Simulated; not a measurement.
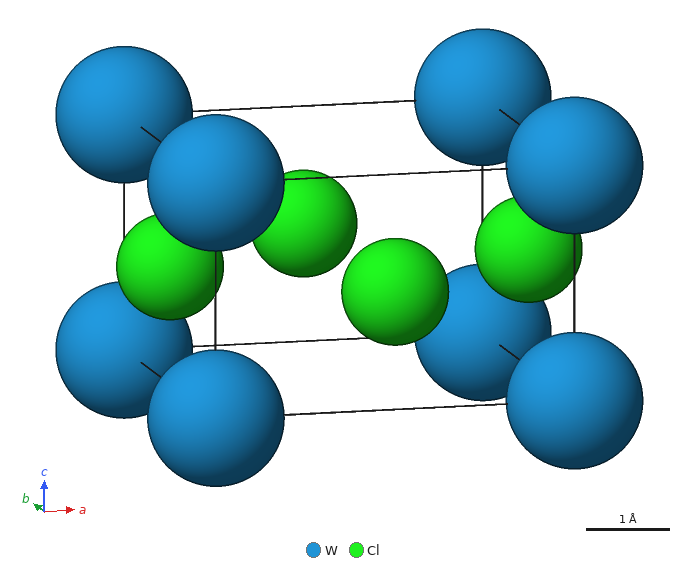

Spheres-only representation of a periodic structure, projected slightly off an axis. The wireframe shows the simulation cell.

```xyz
3
Lattice="4.4941 0.0000 0.0000 0.0000 4.4941 0.0000 0.0000 0.0000 2.9091" Properties=species:S:1:pos:R:3 pbc="T T T"
W     0.0000    4.4941    0.0000
Cl    2.2470    4.4941    1.4545
Cl    4.4941    2.2470    1.4545
```

Computed with DFT PBE, scalar-relativistic, plane waves, PAW. Settings: a basis cut at 420 eV, a 10×10×16 sampling of the Brillouin zone, Gaussian smearing of 0.1 eV, collinear spins. The state is ferromagnetic.

Q: How are the electrons shared out in a Bader analysis?

A: W +1.20 e; Cl -0.60 e.

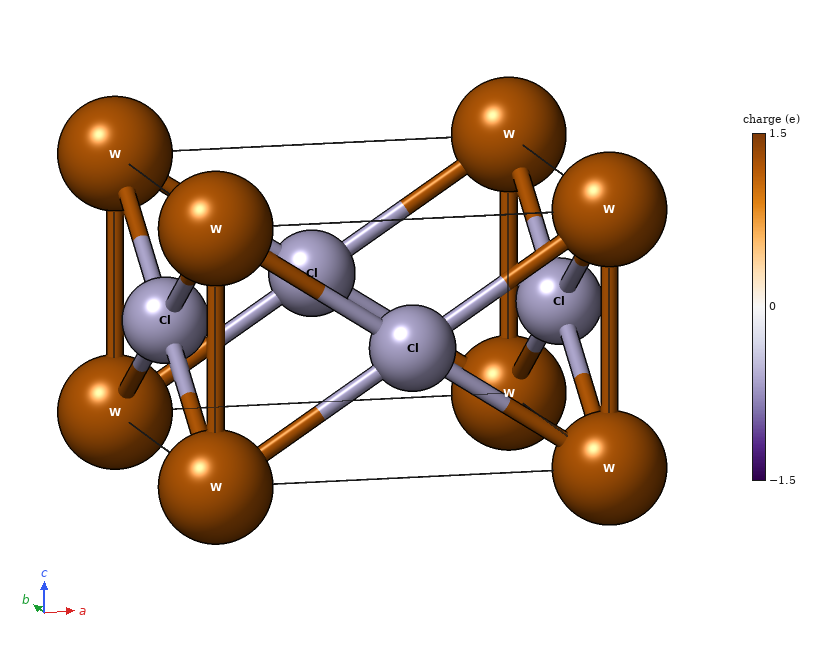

The atoms coloured by those charges.

The cell started as a structure type filled with these elements by a generator (whether the compound takes this form wasn't checked). Earlier steps of the study may have refined or changed the cell and positions. It was the input of a calculation with the program.

Time and hardware: the PBE single point behind this (3 atoms in its input) took 62 s of wall time on one thread of Intel Xeon 6975P-C (Granite Rapids), with a peak memory of 1.2 GiB. The host was shared, so the time is rough. The program was a development build.
